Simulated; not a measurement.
# What a change does: single-point calculation on Co

System: Co (Im-3m, 1 atom in the cell).
Method of run A: DFT r2SCAN, scalar-relativistic, plane waves, PAW, spin-polarised.

The structure was made by a generator; it need not be a known phase. Text and figures count atoms from 1; the logs count them from 0 in places.

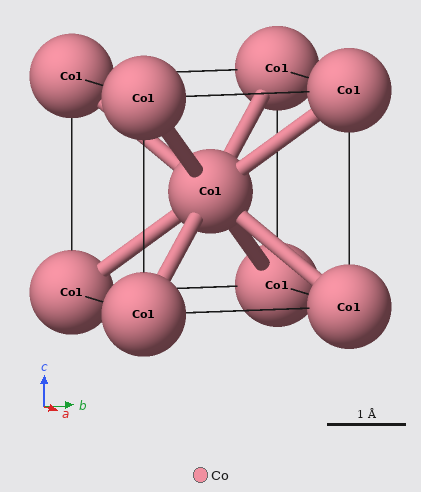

Figure 1. The input geometry (ball-and-stick view of the cell 2 times as large as that of the calculation, set on its symmetry axes, seen slightly off an axis; atoms are numbered from 1 in the order of the input).

### Input file, run A
```yaml
crystal:
  lattice:
    - [-1.408326588, 1.408326588, 1.408326588]
    - [1.408326588, -1.408326588, 1.408326588]
    - [1.408326588, 1.408326588, -1.408326588]
  atoms:
    - { symbol: Co, position: [0.0, 0.0, 0.0], spin: 1.5 }
basis:
  ecutwfc: 600
  ecutrho_ratio: 5
kpoints:
  mp_grid: { grid: [20, 20, 20] }
hamiltonian:
  xc: r2scan
scf:
  occupations: { method: gaussian, width: 0.05 }
output:
  forces: true
  stress: true
  eigenvalues: true
  populations: true
magnetization:
  spin_polarized: true
```

Hardware: 2 threads of an x86-64 CPU, shared host.

### Output, shortened to warnings, some set-up lines, iterations and results (run A)
```
Basis set: ecut = 600 eV, 369 PW (Γ), exchange–correlation on 96×96×96 points (64 copies of the dense FFT grid, shifted against one another)
Symmetry: 48 space group operations
k-points: 256 of 8000
Initial density: superposition of atomic densities (chi_scale 0.1, normalization cell)
[...]
SCF iter   1: F=—  HF=-5130.819653 eV  |F-HF|=—  |Δ(HF+E_count)|=         —  Δρ=1.42e-1 (↑2.51e-2 ↓1.42e-1)  dr2=9.58e-1  dr2_τ=1.27e-2  dr2_m=6.91e-1  M=1.782 μB ∫|m|=1.841 …
SCF iter   2: F=—  HF=-5130.623904 eV  |F-HF|=—  |Δ(HF+E_count)|=   1.96e-1  Δρ=4.24e-2 (↑4.24e-2 ↓1.60e-2)  dr2=8.29e-2  dr2_τ=5.65e-3  dr2_m=5.10e-2  M=1.820 μB ∫|m|=1.969 …
SCF iter   3: F=—  HF=-5131.423570 eV  |F-HF|=—  |Δ(HF+E_count)|=         —  Δρ=8.98e-2 (↑5.04e-2 ↓8.98e-2)  dr2=1.44e-1  dr2_τ=4.15e-3  dr2_m=4.77e-1  M=2.201 μB ∫|m|=2.394 …
SCF iter   4: F=—  HF=-5131.906928 eV  |F-HF|=—  |Δ(HF+E_count)|=   4.83e-1  Δρ=1.23e-1 (↑5.77e-2 ↓1.23e-1)  dr2=1.99e0  dr2_τ=6.35e-3  dr2_m=1.33e-1  M=1.896 μB ∫|m|=2.161 …
SCF iter   5: F=—  HF=-5131.538464 eV  |F-HF|=—  |Δ(HF+E_count)|=   3.68e-1  Δρ=1.47e-2 (↑7.84e-3 ↓1.47e-2)  dr2=1.17e-2  dr2_τ=9.95e-3  dr2_m=4.14e-3  M=1.970 μB ∫|m|=2.212 …
[... 6 lines ...]
SCF iter  12: F=—  HF=-5131.563356 eV  |F-HF|=—  |Δ(HF+E_count)|=   1.64e-6  Δρ=6.07e-5 (↑6.04e-5 ↓6.07e-5)  dr2=3.83e-8  dr2_τ=9.09e-9  dr2_m=3.05e-7  M=1.918 μB ∫|m|=2.177 …
SCF iter  13: F=—  HF=-5131.563358 eV  |F-HF|=—  |Δ(HF+E_count)|=   2.11e-6  Δρ=4.50e-5 (↑2.71e-5 ↓4.50e-5)  dr2=2.66e-7  dr2_τ=3.27e-9  dr2_m=1.55e-8  M=1.918 μB ∫|m|=2.178 …
SCF iter  14: F=—  HF=-5131.563359 eV  |F-HF|=—  |Δ(HF+E_count)|=   9.90e-7  Δρ=1.69e-5 (↑9.02e-6 ↓1.69e-5)  dr2=9.22e-9  dr2_τ=6.39e-10  dr2_m=1.33e-8  M=1.918 μB ∫|m|=2.178 …
SCF iter  15: F=-5131.563359 eV  HF=-5131.563359 eV  |F-HF|=1.34e-9  |Δ(HF+E_count)|=   7.73e-8  Δρ=8.76e-6 (↑4.01e-6 ↓8.76e-6)  dr2=7.33e-9  dr2_τ=9.94e-11  dr2_m=8.81e-10  …
SCF 1 converged in 15 iterations: F = -5131.563359 eV  dr2 = 7.33e-9
this state was not tested for a lower state beside it, because the mixer in use, unlike msr1, does not test its closes by its own steps (another_mixer; see scf.mixing.algorithm and scf.lower_state_search)
SCF converged after 15 iterations
Magnetization: 1.9185 μB (9.4592 up, 7.5408 down)
Absolute magnetization: 2.1786 μB (∫|ρ↑−ρ↓|, with the PAW one-centre terms)
Spin contamination: 0.0613 ħ² per cell (⟨S²⟩ above its minimum at these occupations)
Per-site moments (μB) at R_I (Å): [(2.038509498821645, 1.0062084466772752)]
Free energy (F): -5131.563359 eV
Harris-Foulkes:  -5131.563359 eV  (|F-HF|=1.34e-9)
Internal energy: -5131.562110 eV  (E = F + TS)
E sigma→0 (E₀):  -5131.562734 eV
Entropy (-TS):   -0.001249 eV (-1.249 meV/atom)
Fermi energy:    18.639902 eV
--- Per-component energies (eV) ---
  E_band       = -280.388386
  E_kinetic    = 452.433530
  E_local      = -2873.754141  (includes V_loc(G=0)·N_el)
  E_nonlocal   = 456.512932
  E_hartree    = 1203.025505
  E_xc         = -157.317683
  E_vxc        = -229.408234  (∫ρ·V_xc dr)
  E_paw        = -1523.752803  (= ΣΔE_a)
  E_vpaw       = -506.889653  (= ΣTr[D̂ρ^β])
  E_aug_tail   = 0.000004  (compensation charges beyond the density's cutoff)
  E_vtau       = 14.660342  (kinetic-family band-sum trace: ∫τ·v_τ [+ j·A + Jᵃ·Aᵃ] dr)
  E_ewald      = -2688.414248
  E_core_change = -0.295206  (= ΣΔE_core)
  E_smearing   = -0.001249  (= −TS)
  E_closure    = 0.000000  (closes the sum)
  Σ components = -5131.563359   (vs F -5131.563359, Δ=0.00e0)
--- Forces (eV/Å), atoms counted from 1 ---
  atom   1  Co    -0.00000000     0.00000000     0.00000000
  max |Σ_I F_I| component: 1.81e-31 eV/Å
--- Stress (GPa, compression-positive) ---
       -4.156056      -0.000000       0.000000
        0.000000      -4.156056       0.000000
        0.000000      -0.000000      -4.156056
  P = ⅓ Tr σ = -4.1561 GPa (-41.561 kbar)
--- Löwdin populations: 1 site ---
  site symbol       q [e]    m [muB]
     0     Co     16.7321     2.0212
  spilling = 0.015758 (of n_electrons = 17.000000)
```

The input of run B differs as follows (lines with − go, lines with + come):
```diff
-    - [-1.408326588, 1.408326588, 1.408326588]
-    - [1.408326588, -1.408326588, 1.408326588]
-    - [1.408326588, 1.408326588, -1.408326588]
+    - [-1.3951977241, 1.3951977241, 1.3951977241]
+    - [1.3951977241, -1.3951977241, 1.3951977241]
+    - [1.3951977241, 1.3951977241, -1.3951977241]
-    - { symbol: Co, position: [0.0, 0.0, 0.0], spin: 1.5 }
+    - { symbol: Co, position: [0.0, 0.0, 0.0], spin: 2.24 }
```

How does run B compare with run A?

With the same functional and potentials, run B lies 2.5 meV per atom lower. The pressure goes from −4.16 to 1.73 GPa. The volume per atom goes from 11.17 to 10.86 Å³. The number of SCF iterations is the same.

### Output, shortened to warnings, some set-up lines, iterations and results (run B)
```
Basis set: ecut = 600 eV, 369 PW (Γ), exchange–correlation on 96×96×96 points (64 copies of the dense FFT grid, shifted against one another)
Symmetry: 48 space group operations
k-points: 256 of 8000
Initial density: superposition of atomic densities (chi_scale 0.1, normalization cell)
[...]
SCF iter   1: F=—  HF=-5131.082253 eV  |F-HF|=—  |Δ(HF+E_count)|=         —  Δρ=1.12e-1 (↑2.09e-2 ↓1.12e-1)  dr2=1.08e0  dr2_τ=9.69e-3  dr2_m=2.27e-1  M=2.148 μB ∫|m|=2.235 …
SCF iter   2: F=—  HF=-5130.848312 eV  |F-HF|=—  |Δ(HF+E_count)|=   2.34e-1  Δρ=2.53e-2 (↑2.53e-2 ↓1.96e-2)  dr2=6.00e-2  dr2_τ=5.44e-3  dr2_m=5.53e-3  M=2.059 μB ∫|m|=2.254 …
SCF iter   3: F=—  HF=-5131.123033 eV  |F-HF|=—  |Δ(HF+E_count)|=         —  Δρ=1.69e-2 (↑9.08e-3 ↓1.69e-2)  dr2=1.46e-2  dr2_τ=6.10e-4  dr2_m=3.31e-3  M=2.005 μB ∫|m|=2.229 …
SCF iter   4: F=—  HF=-5131.310004 eV  |F-HF|=—  |Δ(HF+E_count)|=   1.87e-1  Δρ=1.28e-2 (↑7.51e-3 ↓1.28e-2)  dr2=1.08e-2  dr2_τ=4.00e-4  dr2_m=1.20e-3  M=1.978 μB ∫|m|=2.214 …
SCF iter   5: F=—  HF=-5131.529393 eV  |F-HF|=—  |Δ(HF+E_count)|=   2.19e-1  Δρ=6.25e-3 (↑4.62e-3 ↓6.25e-3)  dr2=5.47e-3  dr2_τ=8.15e-5  dr2_m=3.60e-4  M=1.925 μB ∫|m|=2.181 …
[... 6 lines ...]
SCF iter  12: F=—  HF=-5131.565875 eV  |F-HF|=—  |Δ(HF+E_count)|=   7.95e-7  Δρ=2.42e-5 (↑1.56e-5 ↓2.42e-5)  dr2=1.87e-8  dr2_τ=1.21e-9  dr2_m=3.43e-8  M=1.912 μB ∫|m|=2.162 …
SCF iter  13: F=—  HF=-5131.565876 eV  |F-HF|=—  |Δ(HF+E_count)|=   8.25e-7  Δρ=3.78e-6 (↑3.49e-6 ↓3.78e-6)  dr2=8.12e-10  dr2_τ=1.33e-10  dr2_m=4.53e-10  M=1.912 μB …
SCF iter  14: F=—  HF=-5131.565876 eV  |F-HF|=—  |Δ(HF+E_count)|=   2.25e-7  Δρ=5.52e-6 (↑1.39e-6 ↓5.52e-6)  dr2=2.71e-9  dr2_τ=2.39e-11  dr2_m=6.79e-10  M=1.912 μB …
SCF iter  15: F=-5131.565876 eV  HF=-5131.565876 eV  |F-HF|=2.23e-9  |Δ(HF+E_count)|=   1.26e-7  Δρ=5.28e-6 (↑1.92e-6 ↓5.28e-6)  dr2=3.16e-9  dr2_τ=8.46e-12  dr2_m=3.03e-10  …
SCF 1 converged in 15 iterations: F = -5131.565876 eV  dr2 = 3.16e-9
this state was not tested for a lower state beside it, because the mixer in use, unlike msr1, does not test its closes by its own steps (another_mixer; see scf.mixing.algorithm and scf.lower_state_search)
SCF converged after 15 iterations
Magnetization: 1.9123 μB (9.4561 up, 7.5439 down)
Absolute magnetization: 2.1632 μB (∫|ρ↑−ρ↓|, with the PAW one-centre terms)
Spin contamination: 0.0585 ħ² per cell (⟨S²⟩ above its minimum at these occupations)
Per-site moments (μB) at R_I (Å): [(2.0283767345327357, 0.9968282547075865)]
Free energy (F): -5131.565876 eV
Harris-Foulkes:  -5131.565876 eV  (|F-HF|=2.23e-9)
Internal energy: -5131.564694 eV  (E = F + TS)
E sigma→0 (E₀):  -5131.565285 eV
Entropy (-TS):   -0.001182 eV (-1.182 meV/atom)
Fermi energy:    19.256023 eV
--- Per-component energies (eV) ---
  E_band       = -270.445873
  E_kinetic    = 453.306927
  E_local      = -2833.755642  (includes V_loc(G=0)·N_el)
  E_nonlocal   = 456.447397
  E_hartree    = 1187.921976
  E_xc         = -157.645052
  E_vxc        = -229.887707  (∫ρ·V_xc dr)
  E_paw        = -1523.832770  (= ΣΔE_a)
  E_vpaw       = -507.090323  (= ΣTr[D̂ρ^β])
  E_aug_tail   = 0.000004  (compensation charges beyond the density's cutoff)
  E_vtau       = 14.685597  (kinetic-family band-sum trace: ∫τ·v_τ [+ j·A + Jᵃ·Aᵃ] dr)
  E_ewald      = -2713.712329
  E_core_change = -0.295206  (= ΣΔE_core)
  E_smearing   = -0.001182  (= −TS)
  E_closure    = -0.000000  (closes the sum)
  Σ components = -5131.565876   (vs F -5131.565876, Δ=0.00e0)
--- Forces (eV/Å), atoms counted from 1 ---
  atom   1  Co    -0.00000000     0.00000000     0.00000000
  max |Σ_I F_I| component: 1.60e-31 eV/Å
--- Stress (GPa, compression-positive) ---
        1.733016      -0.000000       0.000000
       -0.000000       1.733016      -0.000000
        0.000000      -0.000000       1.733016
  P = ⅓ Tr σ = 1.7330 GPa (17.330 kbar)
--- Löwdin populations: 1 site ---
  site symbol       q [e]    m [muB]
     0     Co     16.7356     2.0122
  spilling = 0.015553 (of n_electrons = 17.000000)
```

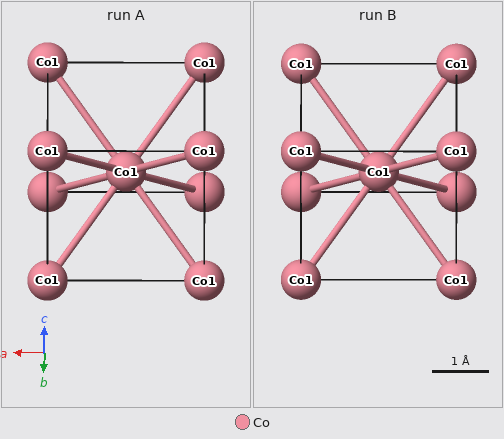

Figure 2. The two input geometries at one scale (ball-and-stick view of the cell 2 times as large as that of the calculation, set on its symmetry axes, seen at an oblique angle). The atoms keep their places relative to the cell (all moves are under 0.005 Å). The drawn cell changes as follows: a = b = c 2.817 → 2.790 Å (−0.9 %); the volume changes by −2.8 %. Among the contacts that change: Co1–Co1 2.439 → 2.417 Å.

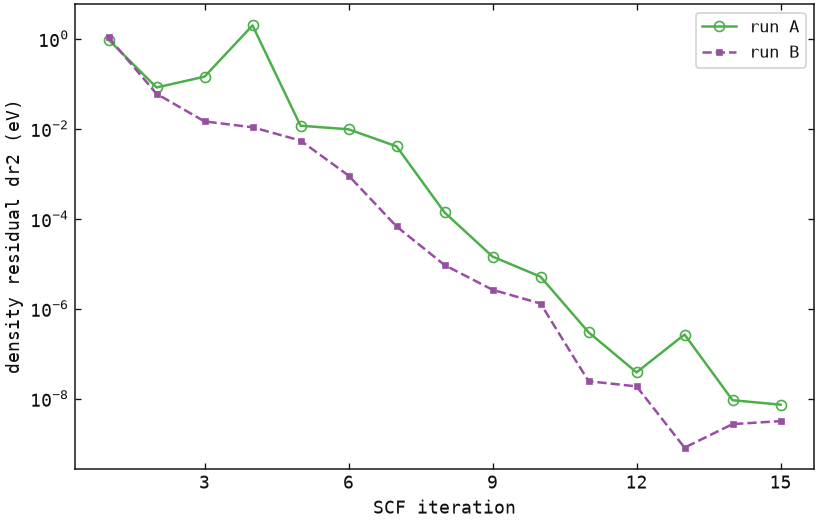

Figure 3. Convergence of the two runs: density residual dr2 against the SCF iteration. Run A takes 15 iterations in all, and run B takes 15.

### The two runs side by side

```tsv
quantity	run A	run B
outcome	converged	converged
free energy per atom (eV)	−5131.5634	−5131.5659
energy per atom, smearing taken to zero (eV)	−5131.5627	−5131.5653
gap on the mesh (eV)	0.00	0.00
net moment of the cell (μB)	1.92	1.91
absolute moment of the cell (μB)	2.18	2.16
pressure (GPa)	−4.16	1.73
volume per atom (Å³)	11.17	10.86
largest force (eV/Å)	0.000	0.000
SCF iterations	15	15
irreducible k-points	256	256
plane waves at Γ	369	369
wall time (shared host)	13 s	11 s
```

For both runs: Warnings: no lower state was ruled out.
